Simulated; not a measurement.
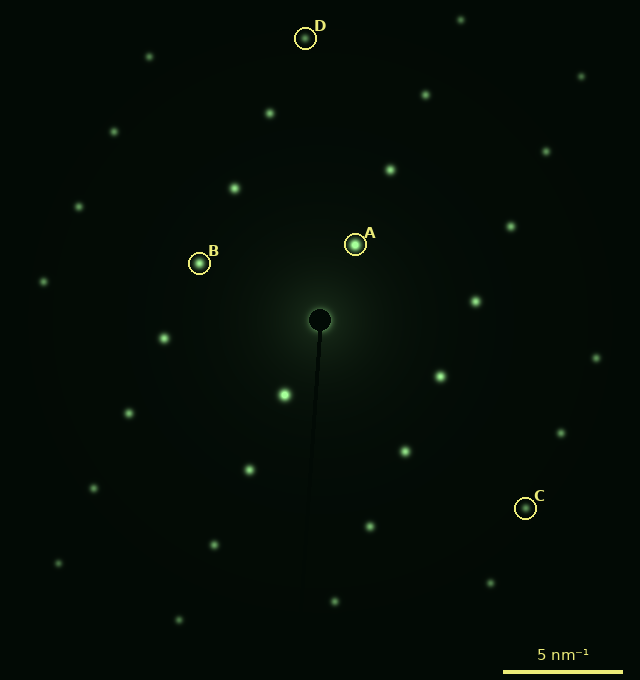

Kinematic zone-axis pattern, calculated for 200 keV electrons with B = 0.5 Å². The zone axis points towards the electron source and the pattern is seen from the source side.

The sample is In, space group P6_3/mmc (No. 194), a = 3.56 Å, c = 5.72 Å (hexagonal axes). Structure: the end point of a relaxation with DFT, BLYP, plane waves (420 eV) with PAW, scalar-relativistic; the starting structure was generated, so it need not be a known form of this composition.

Spot A is indexed 0 0 -2 and spot B -1 2 0.

> Index the other marked spots.

C = −A − 2B = 2 -4 2 (d = 0.850 Å). D = 3A + B = -1 2 -6 (d = 0.841 Å).

> Which zone axis is this?

The cross product of A and B is parallel to [210]; every spot obeys hu + kv + lw = 0.

> What are the spacings of A and B and the angle between them?

d(A) = 2.861 Å, d(B) = 1.780 Å, and the angle is 90.0°.

The BLYP relaxation behind this (2 atoms in its input) took 15 s of wall time on 2 threads of Intel Xeon Platinum 8259CL (Skylake/Cascade Lake). The host was shared with other jobs. The program was a development build.
